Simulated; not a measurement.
# Thickness series of a Co/BN/Co junction, part 3 of 9

How fast does the current through Co/BN/Co fall with each added layer? Both electrodes are Co hcp(0001); the barrier is BN zinc blende(111) (whole bilayers). In the first transport cell, after relaxation, the nearest pair of electrode and barrier is Co–N at 1.96 Å, along the normal, at the lower face and Co–B at 2.44 Å, at a slant, at the upper one. All share a net of side 2.528 Å, which strains the lower electrode by +1.5 % and the barrier by -1.5 %, against typed lattice constants near PBE's. The first steps treat the bulk electrodes alone.

PBE DFT, plane waves, PAW files (the session's first sound run).

So far. Step 3 (Relaxation): The largest force component on a free atom ends at 0.022 eV/Å. The work functions of the outer faces are 4.88 and 4.90 eV.

### Step 4. The open system: T(E)

This step: PBE DFT, plane waves, PAW files; ballistic transmission by layer matching between semi-infinite leads.

System of this step: Co/BN/Co. The cell holds 34 atoms: 26 Co, 4 N and 4 B. Cell: a = 2.528 Å, b = 2.528 Å, c = 72.707 Å, α = 90.0°, β = 90.0°, γ = 120.0°. Regions: left electrode, 13 atoms (13 Co); barrier, 8 atoms (4 N and 4 B); right electrode, 13 atoms (13 Co). Vacuum lies along c.

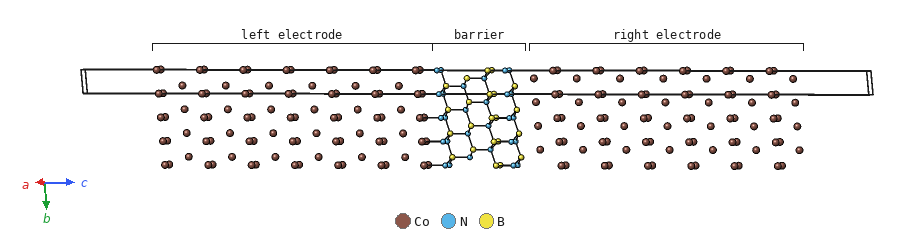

The cell of this step (cobalt brown, nitrogen blue, boron yellow). 1×4×1 cells are drawn. Some periodic images of atoms are drawn too.

The relaxed core is set between ideal electrode layers (this cell holds 8 atomic planes between the electrodes; where that differs from the relaxed slab, whole periods were copied in or cut out without a new relaxation), which the solver continues as semi-infinite leads. A wide energy window on a coarse mesh (18×18) shows where the Fermi level lies against the barrier's bands; the projected density of states shows how far the metals' states reach in.

File input.yaml:

```yaml
crystal:
  lattice:
    - [2.528, 0.0, 0.0]
    - [-1.264, 2.1893122208, 0.0]
    - [0.0, 0.0, 72.7069327309]
  atoms:
    - { symbol: Co, position: [0.0, 0.0, 0.0962769262], spin: 1.7 }
    - { symbol: Co, position: [0.33333333, 0.66666667, 0.1238175776], spin: 1.7 }
    - { symbol: Co, position: [0.0, 0.0, 0.151358229], spin: 1.7 }
    - { symbol: Co, position: [0.33333333, 0.66666667, 0.1788988804], spin: 1.7 }
    - { symbol: Co, position: [0.0, 0.0, 0.2064395317], spin: 1.7 }
    - { symbol: Co, position: [0.33333333, 0.66666667, 0.2339801831], spin: 1.7 }
    - { symbol: Co, position: [0.0, 0.0, 0.2615208345], spin: 1.7 }
    - { symbol: Co, position: [0.33333333, 0.66666667, 0.2890614859], spin: 1.7 }
    - { symbol: Co, position: [0.0, 0.0, 0.3166021372], spin: 1.7 }
    - { symbol: Co, position: [0.33333333, 0.66666667, 0.3441427886], spin: 1.7 }
    - { symbol: Co, position: [0.0, 0.0, 0.37168344], spin: 1.7 }
    - { symbol: Co, position: [0.33333333, 0.66666667, 0.3992240914], spin: 1.7 }
    - { symbol: Co, position: [0.0, 0.0, 0.4259362717], spin: 1.7 }
    - { symbol: "N", position: [0.0, 0.0, 0.4528393061] }
    - { symbol: B, position: [0.33333333, 0.66666667, 0.4592108828] }
    - { symbol: "N", position: [0.33333333, 0.66666667, 0.4816435843] }
    - { symbol: B, position: [0.66666667, 0.33333333, 0.4884872896] }
    - { symbol: "N", position: [0.66666667, 0.33333333, 0.5106275692] }
    - { symbol: B, position: [0.0, 0.0, 0.5174743237] }
    - { symbol: "N", position: [0.0, 0.0, 0.5397106408] }
    - { symbol: B, position: [0.33333333, 0.66666667, 0.5468199327] }
    - { symbol: Co, position: [0.66666667, 0.33333333, 0.5737807427], spin: 1.7 }
    - { symbol: Co, position: [0.0, 0.0, 0.6007759086], spin: 1.7 }
    - { symbol: Co, position: [0.66666667, 0.33333333, 0.62831656], spin: 1.7 }
    - { symbol: Co, position: [0.0, 0.0, 0.6558572114], spin: 1.7 }
    - { symbol: Co, position: [0.66666667, 0.33333333, 0.6833978628], spin: 1.7 }
    - { symbol: Co, position: [0.0, 0.0, 0.7109385141], spin: 1.7 }
    - { symbol: Co, position: [0.66666667, 0.33333333, 0.7384791655], spin: 1.7 }
    - { symbol: Co, position: [0.0, 0.0, 0.7660198169], spin: 1.7 }
    - { symbol: Co, position: [0.66666667, 0.33333333, 0.7935604683], spin: 1.7 }
    - { symbol: Co, position: [0.0, 0.0, 0.8211011196], spin: 1.7 }
    - { symbol: Co, position: [0.66666667, 0.33333333, 0.848641771], spin: 1.7 }
    - { symbol: Co, position: [0.0, 0.0, 0.8761824224], spin: 1.7 }
    - { symbol: Co, position: [0.66666667, 0.33333333, 0.9037230738], spin: 1.7 }
magnetization:
  spin_polarized: true
kpoints:
  mp_grid: { grid: [12, 12, 1] }
scf:
  occupations: { method: fermi_dirac, width: 0.1 }
  max_iter: 150
hamiltonian:
  xc: pbe
output:
  transmission:
    kmesh: [18, 18]
    e_range: [-3, 3]
    de: 0.1
    leads: [[5, 7], [27, 29]]
  dos: { projected: true, e_range: [-6, 5], de: 0.05 }
  write_potential: true
  write_density: true
  volumetric_format: npy
  elf: true
```

On the command line:

```sh
dft run input.yaml --threads 4 --pin off --max-ram 12288MiB --backend cpu --events-out ev --progress --plain --runs-dir out
```

Numbers of over 12 decimals in the logs are rounded to 6 here.

What it wrote:

```text
[...]
Crystal: 34 atoms, lattice volume = 402.402 Å³
Basis set: ecut = 420 eV, 7953 PW (Γ)
Bands: 311, of which v1, the nominal top of the filled ones, is band 237 counted from 1 (236 counted from 0)
Symmetry: 6 space group operations
[...]
k-points: 19 of 144 (time reversal used)
[...]
Starting moments: Σ|m| = 44.2 μB on 26 of 34 sites
[...]
SCF iter   1: F=—  HF=-135440.405405 eV  |F-HF|=—  |Δ(HF+E_count)|=         —  Δρ=9.35e-2 (↑3.55e-2 ↓9.35e-2)  dr2=9.50e1  dr2_m=6.01e0  M=44.790 μB ∫|m|=46.495 μB  β_m=0.30  ethr=3.10e-3  ⟨swp⟩=6.4  Hψ=44797  notcnv=0  defer=717
[...]
SCF iter  19: F=-135445.381108 eV  HF=-135445.381108 eV  |F-HF|=2.42e-8  |Δ(HF+E_count)|=   1.80e-9  Δρ=1.23e-6 (↑6.36e-7 ↓1.23e-6)  dr2=2.53e-8  dr2_m=4.81e-10  M=42.142 μB ∫|m|=46.527 μB  ethr=4.21e-12  ⟨swp⟩=10.8  Hψ=60078  notcnv=0
SCF 1 converged in 19 iterations: F = -135445.381108 eV  dr2 = 2.53e-8
[...]
transmission: 504 of 5032 steps passed
transmission: 1007 of 5032 steps passed
[...]
transmission: 5032 of 5032 steps passed
WARN: The output density's exchange-correlation potential varies sharply where the density is thin. Do not read a vacuum level from v_tot or v_xc, or from such a field of the output density. On a cell that repeats whose density bears no net charge and no dipole along the vacuum's axis use v_es (v_loc + v_h of the components); under efield.dipole_correction with no amplitude use v_es + v_field, which holds any externa [...]
SCF converged after 19 iterations
Magnetization: 42.1418 μB (258.0709 up, 215.9291 down)
Absolute magnetization: 46.5407 μB (∫|ρ↑−ρ↓|, with the PAW one-centre terms)
[...]
Per-site moments (μB) at R_I (Å): [(1.826913, 1.022122), (1.761091, 1.022122), (1.713307, 1.022122), (1.720038, 1.022122), (1.716227, 1.022122), (1.717203, 1.022122), (1.716808, 1.022122), (1.717262, 1.022122), (1.718720, 1.022122), (1.714793, 1.022122), (1.723610, 1.022122), (1.591288, 1.002150), (1.269917, 0.806865), (-0.011379, 0.631660), (0.00353484, 0.631660), (-0.00288908, 0.636087), (-0.000231898, 0.636087), ( [...]
Free energy (F): -135445.381108 eV
[...]
Internal energy: -135444.504686 eV  (E = F + TS)
E sigma→0 (E₀):  -135444.942897 eV
Entropy (-TS):   -0.876422 eV (-25.777 meV/atom)
Fermi energy:    13.695900 eV
[...]
--- Band table (eV; the first three rows and the last of 38) ---
  k-point 0 ↑: bands = [... 233 lower, 12.2443, 12.2580, 12.2580, 12.3694, 12.3694, 12.4111, 12.4111, 12.4962, ... 70 higher]
  k-point 1 ↑: bands = [... 233 lower, 12.1006, 12.1111, 12.1355, 12.1919, 12.2064, 12.2329, 12.2374, 12.2941, ... 70 higher]
  k-point 2 ↑: bands = [... 233 lower, 11.9781, 12.0518, 12.0661, 12.0983, 12.1197, 12.2066, 12.2151, 12.2562, ... 70 higher]
  k-point 18 ↓: bands = [... 233 lower, 14.7003, 14.7035, 14.7237, 14.7273, 14.7297, 14.7331, 14.7534, 14.7548, ... 70 higher]
--- Transmission ---
  basis      : 55 plane waves across, 68 finite elements along
  points     : 37, standing for a mesh of 18 x 18
  energies   : 61 from -3.000000 to 3.000000 eV about the Fermi level, 0.100000 eV apart; the leads are filled to 0.000000 eV, and channels, transmission and decay are at 0.000000 eV
  crystal 0  : Co2, at the sites [5, 7], period 4.0048 Å, over 24.03 Å; its Hamiltonian steps by up to 18.5 meV
    offset         : up to 0.0000 Å between an atom of the period and one for which it stands
    channels       : 5.956790e-1 up, 1.135802e0 down
    conductance    : none, the energies end too early or step too widely for 300 K: set another output.transmission.e_range or a lower de, or, where they end at an eighth of basis.ecutwfc, a higher one
    slowest decay  : 0.0698 /Å at (0.4444, 0.0000)
[...]
channels       : 5.956790e-1 up, 1.206790e0 down
[...]
slowest decay  : 0.0693 /Å at (0.4444, 0.0000)
  junction   : crystal 0 to crystal 1, 18.71 to 51.38 Å
    transmission   : 1.540131e-2 up, 3.624105e-3 down
[...]
```

It took 16 min on 4 threads of Arm Neoverse V1, shared host; peak memory 6 GiB; 60 min of CPU time.

This step gave:

```yaml
free_energy: -135445.3811 eV
fermi_energy: 13.70 eV
magnetization: 42.14 μB
absolute_magnetization: 46.54 μB
level_to_which_the_leads_are_filled: 0 eV from the Fermi level
transmission_at_the_fermi_level_spin_up: 0.01540
transmission_at_the_fermi_level_spin_down: 0.003624
potential_step_in_the_lower_lead: 18.5 meV
potential_step_in_the_upper_lead: 1.8 meV
```

Each spin. Table of transmission, zone mean by energy, zero at the Fermi level:

```csv
energy (eV),"transmission, up","transmission, down"
-3.000,0.0973,0.147
-2.900,0.0667,0.188
-2.700,0.284,0.170
-2.500,0.192,0.128
-2.200,0.261,0.119
-2.000,0.0837,0.166
-1.600,0.152,0.0519
-1.500,0.107,0.0331
-1.000,0.0397,0.0503
-0.500,0.0191,0.0164
0.000,0.0154,0.00362
0.500,0.0102,0.00187
1.000,0.00433,0.00265
1.500,0.00187,0.00173
2.000,0.00135,0.00174
2.500,0.00164,0.00123
3.000,0.00544,0.00205
```

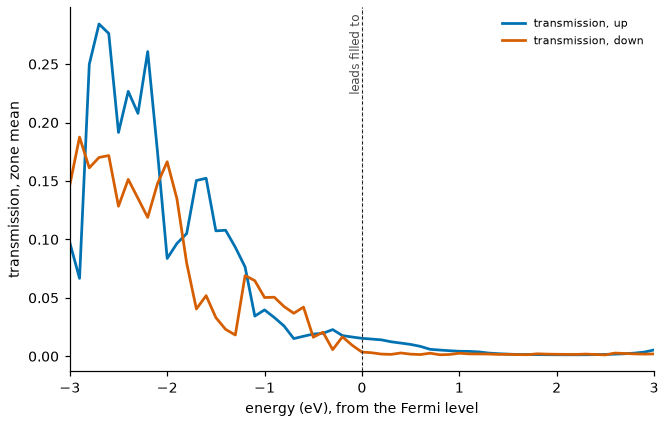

Transmission, zone mean against energy.

Each spin. The open channels, zone mean by energy, zero at the Fermi level:

```csv
energy (eV),"lower lead, up","upper lead, up","lower lead, down","upper lead, down"
-3.00,0.731,0.731,0.565,0.565
-2.00,1.46,1.46,1.23,1.23
-1.00,1.82,1.82,1.34,1.34
0.00,0.596,0.596,1.14,1.21
1.00,0.852,0.852,1.96,1.96
2.00,0.880,0.880,0.741,0.741
3.00,0.843,0.843,0.787,0.787
```

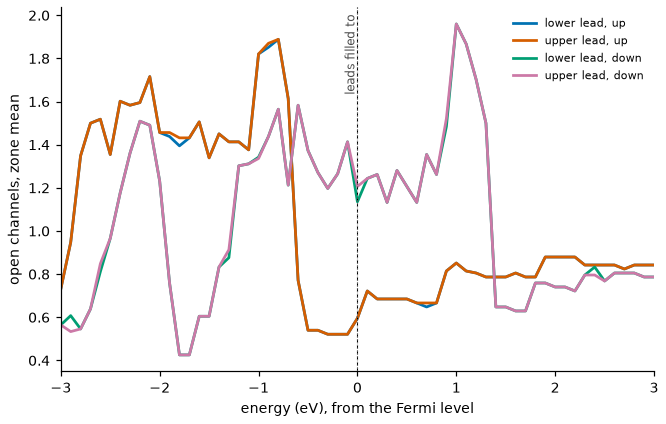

Open channels, zone mean, plotted against energy.

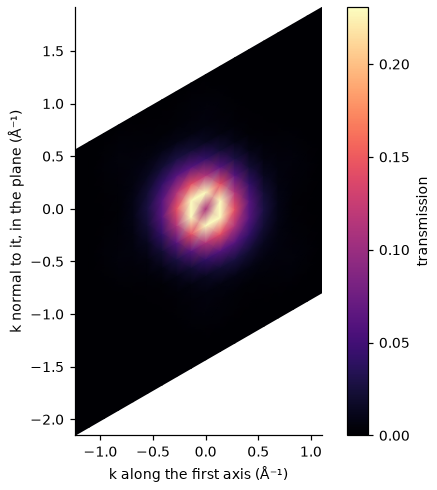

Transmission over k1 and k2. At 0.0000 eV from the Fermi level, spin up.

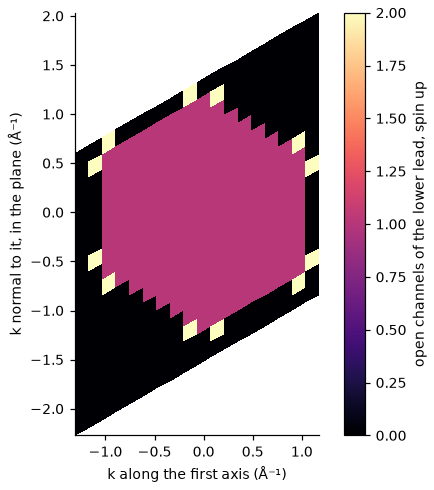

Open channels of the lower lead, spin up over k1 and k2. At 0.0000 eV from the Fermi level, spin up.

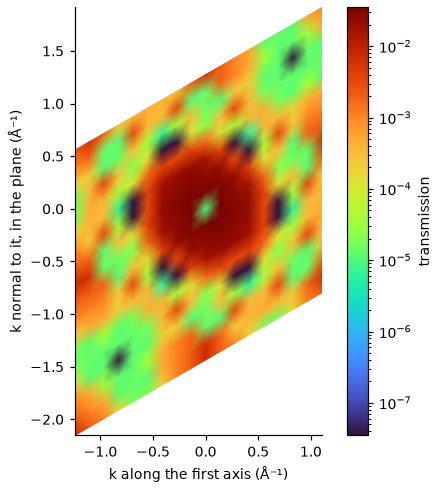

Transmission over k1 and k2. At 0.0000 eV from the Fermi level, spin dn; zeros and values more than six decades under the largest are shown at that floor.

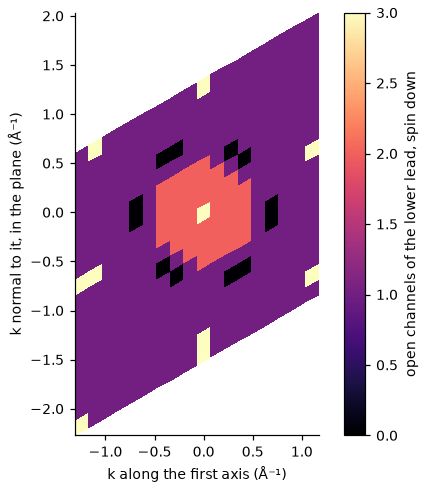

Open channels of the lower lead, spin down over k1 and k2. At 0.0000 eV from the Fermi level, spin dn.

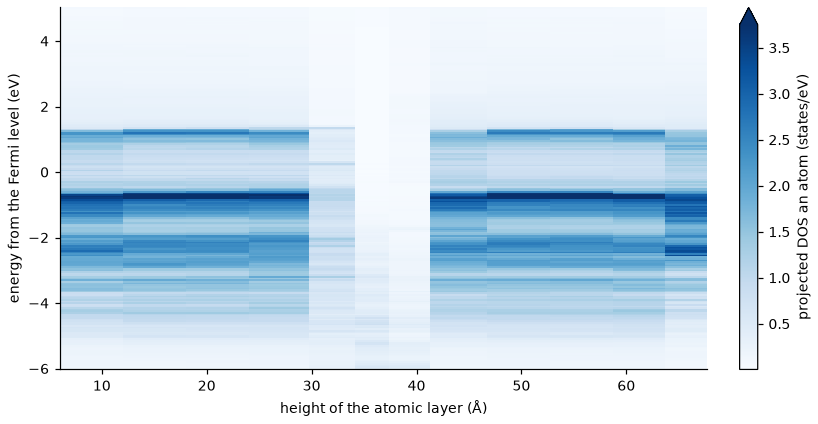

Projected DOS an atom over height of the atomic layer and energy from the Fermi level. Layers: Co Co Co Co Co Co Co Co Co Co Co Co Co N B N B N B N B Co Co Co Co Co Co Co Co Co Co Co Co Co; projections on atoms miss part of the total, and the computed bands can run out at the top of the range; a column is the mean of 3 neighbouring layers, the last of those left over.

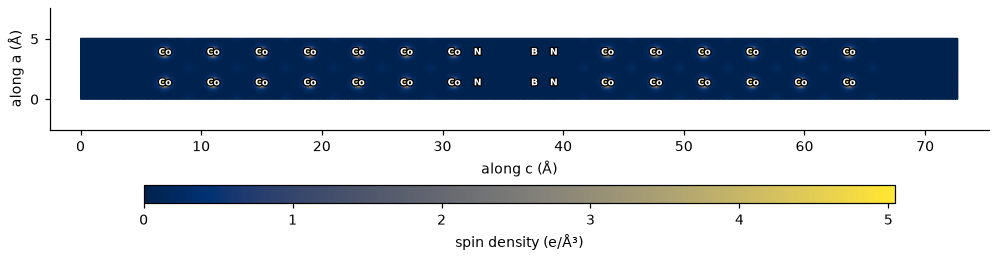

Spin density in the ca plane at fractional y = 0.000, with atoms of Co and N and B within 0.2 Å of it. The map starts off the cell's origin, so that atoms lie inside it.

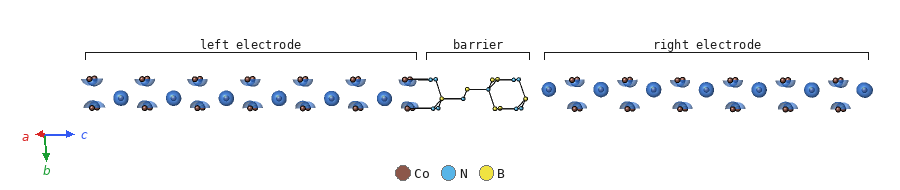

Surface of spin density = 0.47 e/Å³, which holds about 70 % of the integral of its size.

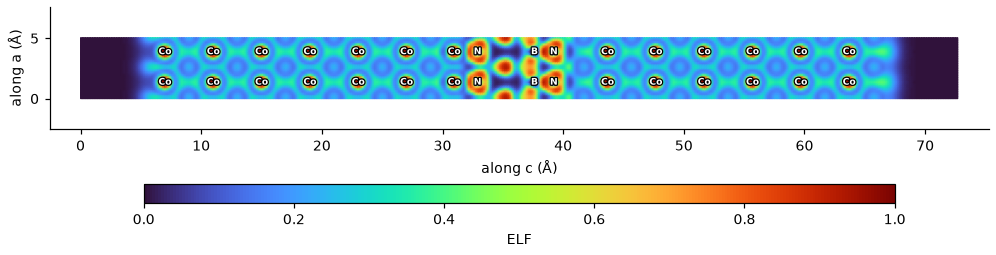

ELF in the ca plane at fractional y = 0.000, with atoms of Co and N and B within 0.2 Å of it. It is the smooth field of the valence electrons, not physical close to the nuclei. The map starts off the cell's origin, so that atoms lie inside it.

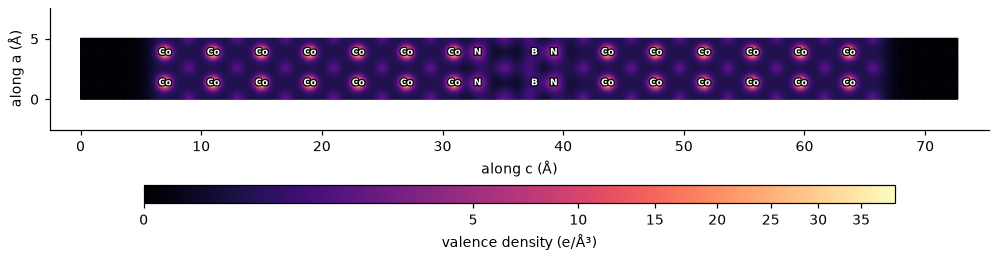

Valence density in the ca plane at fractional y = 0.000, with atoms of Co and N and B within 0.2 Å of it. It is the smooth field of the valence electrons, not physical close to the nuclei. The map starts off the cell's origin, so that atoms lie inside it. The colour scale is stretched toward low values.

At the Fermi level the transmission is 0.015 (up) and 0.0036 (down), as a zone mean for one spin on this coarse mesh. At the Fermi level the layers of this cell's barrier hold from 0.0062 to 0.15 states an eV and atom. In the worse lead the potential repeats within 18 meV, which the program lets pass.

(Part 3 of 9 ends here.)

[Logs are printed without paths, hosts, clocks, repeated set-up lines and the standing remarks that a program may print on its own settings, such as how far it seeks lower states.]

[Hosts, paths, dates, database ids (printed as entryN), source tags and the programs' standing remarks are cut or masked in the printed files.]
